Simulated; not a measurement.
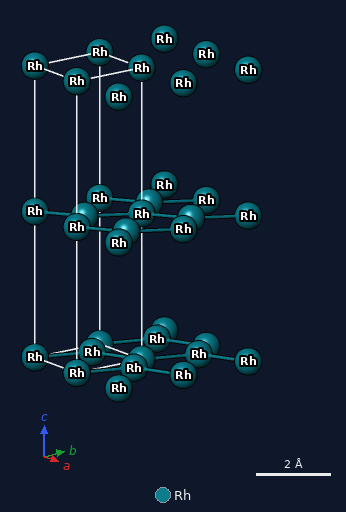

Starting structure of a crystal of Rh (built on the C_186 type) (coarse preliminary run). The picture is a ball-and-stick view of the cell of the calculation, repeated 2 × 2 × 1 with one cell outlined, seen slightly off an axis.

Case: C type (P6_3mc, No. 186).

Computed with DFT PBE, scalar-relativistic, plane waves, PAW.

Input file:
```yaml
crystal:
  lattice:
    - [2.9330569415, 0.0, 0.0]
    - [-1.4665284708, 2.5401018221, 0.0]
    - [0.0, 0.0, 8.0629417913]
  atoms:
    - { symbol: Rh, position: [0.0, 0.0, 0.0] }
    - { symbol: Rh, position: [0.0, 0.0, 0.5] }
    - { symbol: Rh, position: [0.3333333333, 0.6666666667, 0.005] }
    - { symbol: Rh, position: [0.6666666667, 0.3333333333, 0.505] }
basis:
  ecutwfc: 420
kpoints:
  mp_grid: { grid: [6, 6, 2] }
hamiltonian:
  xc: pbe
scf:
  occupations: { method: gaussian, width: 0.1 }
  lower_state_search: "off"
output:
  forces: true
  stress: true
  eigenvalues: true
relax:
  adjacent_minimum: "off"
  f_tol: 0.04
  max_steps: 70
  cell: { stress_tol: 0.4 }
```

Where does the relaxation end?

The largest moves relative to the cell, 0.74 Å, are those of Rh1, Rh2, Rh3 and Rh4. Rh2 goes along +c. The volume changes by +10.1 %, with a = b 2.933 → 3.797 Å (+29.5 %), c 8.063 → 5.297 Å (−34.3 %). Near-neighbour distances that change, for instance: Rh1–Rh4 4.410 → 2.495 Å, Rh1–Rh2 4.031 → 2.649 Å, Rh1–Rh3 1.694 → 2.633 Å. New near contacts form: Rh1–Rh2 (4.03 → 2.65 Å), Rh1–Rh4 (4.41 → 2.49 Å), Rh2–Rh3 (4.41 → 2.49 Å). Bond angles that change, for instance: Rh3–Rh1–Rh3 119.9° → 92.3°. The space group stays P6_3mc (No. 186). The energy falls by 64.850 eV per cell of the calculation in 28 accepted moves (35 points after the start). Largest force component: 1.1 eV/Å at the start, 0.0053 eV/Å at the end. Pressure: 457.32 GPa at the start and 0.00 GPa at the end. The line search rejected the trial steps at points 19, 25, 27, 31 of the run, counted from 0. The SCF was repeated 3 times at an unchanged geometry on a basis and grid sized afresh for the cell, which shifted the energy by 0.135 eV per cell of the calculation at most.

Step by step:

```json
{"step": "0", "E − E(0), meV/atom": "0.00", "largest force component, eV/Å": "1.1293", "pressure, GPa": "457.32", "volume, Å³/atom": "15.018", "note": ""}
{"step": "1", "E − E(0), meV/atom": "-5242.26", "largest force component, eV/Å": "0.6535", "pressure, GPa": "300.10", "volume, Å³/atom": "16.516", "note": ""}
{"step": "2", "E − E(0), meV/atom": "-8864.80", "largest force component, eV/Å": "0.3147", "pressure, GPa": "193.34", "volume, Å³/atom": "18.085", "note": ""}
{"step": "3", "E − E(0), meV/atom": "-11261.09", "largest force component, eV/Å": "0.0244", "pressure, GPa": "119.35", "volume, Å³/atom": "19.705", "note": ""}
{"step": "4", "E − E(0), meV/atom": "-12797.53", "largest force component, eV/Å": "0.0197", "pressure, GPa": "68.29", "volume, Å³/atom": "21.026", "note": ""}
{"step": "5", "E − E(0), meV/atom": "-13625.24", "largest force component, eV/Å": "0.0002", "pressure, GPa": "29.28", "volume, Å³/atom": "22.515", "note": ""}
{"step": "6", "E − E(0), meV/atom": "-13933.02", "largest force component, eV/Å": "0.0537", "pressure, GPa": "5.18", "volume, Å³/atom": "22.675", "note": ""}
{"step": "7", "E − E(0), meV/atom": "-14050.12", "largest force component, eV/Å": "0.1399", "pressure, GPa": "-1.99", "volume, Å³/atom": "21.879", "note": ""}
{"step": "8", "E − E(0), meV/atom": "-14190.94", "largest force component, eV/Å": "0.2616", "pressure, GPa": "-4.65", "volume, Å³/atom": "20.787", "note": ""}
{"step": "9", "E − E(0), meV/atom": "-14358.94", "largest force component, eV/Å": "0.3232", "pressure, GPa": "-7.74", "volume, Å³/atom": "19.691", "note": ""}
{"step": "10", "E − E(0), meV/atom": "-14523.12", "largest force component, eV/Å": "0.4062", "pressure, GPa": "-7.94", "volume, Å³/atom": "18.528", "note": ""}
{"step": "11", "E − E(0), meV/atom": "-14696.23", "largest force component, eV/Å": "1.3194", "pressure, GPa": "-6.09", "volume, Å³/atom": "17.305", "note": ""}
{"step": "13", "E − E(0), meV/atom": "-15339.41", "largest force component, eV/Å": "2.6868", "pressure, GPa": "-6.63", "volume, Å³/atom": "15.772", "note": ""}
{"step": "14", "E − E(0), meV/atom": "-15703.53", "largest force component, eV/Å": "1.4507", "pressure, GPa": "-11.90", "volume, Å³/atom": "16.053", "note": ""}
{"step": "15", "E − E(0), meV/atom": "-15911.24", "largest force component, eV/Å": "0.7673", "pressure, GPa": "4.38", "volume, Å³/atom": "15.207", "note": ""}
{"step": "17", "E − E(0), meV/atom": "-16039.55", "largest force component, eV/Å": "0.1192", "pressure, GPa": "1.03", "volume, Å³/atom": "15.797", "note": ""}
{"step": "18", "E − E(0), meV/atom": "-16065.06", "largest force component, eV/Å": "0.0576", "pressure, GPa": "0.67", "volume, Å³/atom": "15.969", "note": ""}
{"step": "19", "E − E(0), meV/atom": "-16064.76", "largest force component, eV/Å": "0.0641", "pressure, GPa": "0.17", "volume, Å³/atom": "16.025", "note": "rejected"}
{"step": "21", "E − E(0), meV/atom": "-16099.09", "largest force component, eV/Å": "0.0070", "pressure, GPa": "3.28", "volume, Å³/atom": "16.012", "note": "same geometry, new basis"}
{"step": "22", "E − E(0), meV/atom": "-16115.16", "largest force component, eV/Å": "0.0002", "pressure, GPa": "3.35", "volume, Å³/atom": "16.078", "note": ""}
{"step": "23", "E − E(0), meV/atom": "-16134.83", "largest force component, eV/Å": "0.0000", "pressure, GPa": "-2.61", "volume, Å³/atom": "16.649", "note": ""}
{"step": "24", "E − E(0), meV/atom": "-16196.71", "largest force component, eV/Å": "0.0080", "pressure, GPa": "1.49", "volume, Å³/atom": "16.294", "note": ""}
{"step": "26", "E − E(0), meV/atom": "-16203.94", "largest force component, eV/Å": "0.0046", "pressure, GPa": "3.22", "volume, Å³/atom": "16.181", "note": ""}
{"step": "27", "E − E(0), meV/atom": "-16192.17", "largest force component, eV/Å": "0.0045", "pressure, GPa": "-6.67", "volume, Å³/atom": "17.060", "note": "rejected"}
{"step": "28", "E − E(0), meV/atom": "-16206.38", "largest force component, eV/Å": "0.0266", "pressure, GPa": "1.37", "volume, Å³/atom": "16.330", "note": ""}
{"step": "30", "E − E(0), meV/atom": "-16208.37", "largest force component, eV/Å": "0.0428", "pressure, GPa": "-1.24", "volume, Å³/atom": "16.591", "note": ""}
{"step": "31", "E − E(0), meV/atom": "-16208.01", "largest force component, eV/Å": "0.1092", "pressure, GPa": "0.14", "volume, Å³/atom": "16.518", "note": "rejected"}
{"step": "32", "E − E(0), meV/atom": "-16208.91", "largest force component, eV/Å": "0.0075", "pressure, GPa": "-0.19", "volume, Å³/atom": "16.513", "note": ""}
{"step": "34", "E − E(0), meV/atom": "-16212.59", "largest force component, eV/Å": "0.0054", "pressure, GPa": "0.00", "volume, Å³/atom": "16.538", "note": ""}
{"step": "35", "E − E(0), meV/atom": "-16212.62", "largest force component, eV/Å": "0.0053", "pressure, GPa": "0.00", "volume, Å³/atom": "16.538", "note": "same geometry, new basis"}
```

Final geometry:

```xyz
4
Lattice="3.7973 0.0000 0.0000 -1.8986 3.2886 0.0000 0.0000 0.0000 5.2974" Properties=species:S:1:pos:R:3 pbc="T T T"
Rh    1.8986    3.2886    0.7425
Rh    1.8986    3.2886    3.3911
Rh    0.0000    2.1924    4.5814
Rh    1.8986    1.0962    1.9327
```

After the run, drawn alike:

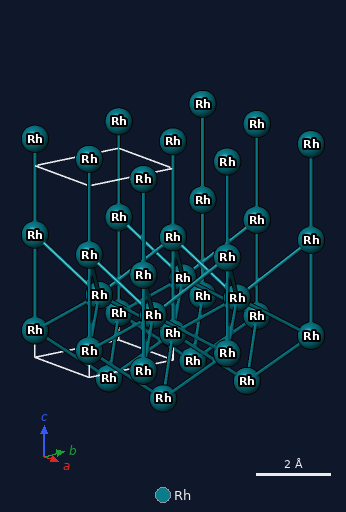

Limits of the set-up: the k-point mesh may be coarse for a cell with partly filled bands.

The PBE cell relaxation behind this (4 atoms in its input) took 2.4 min on one thread (processor not recorded). The program was a development build.
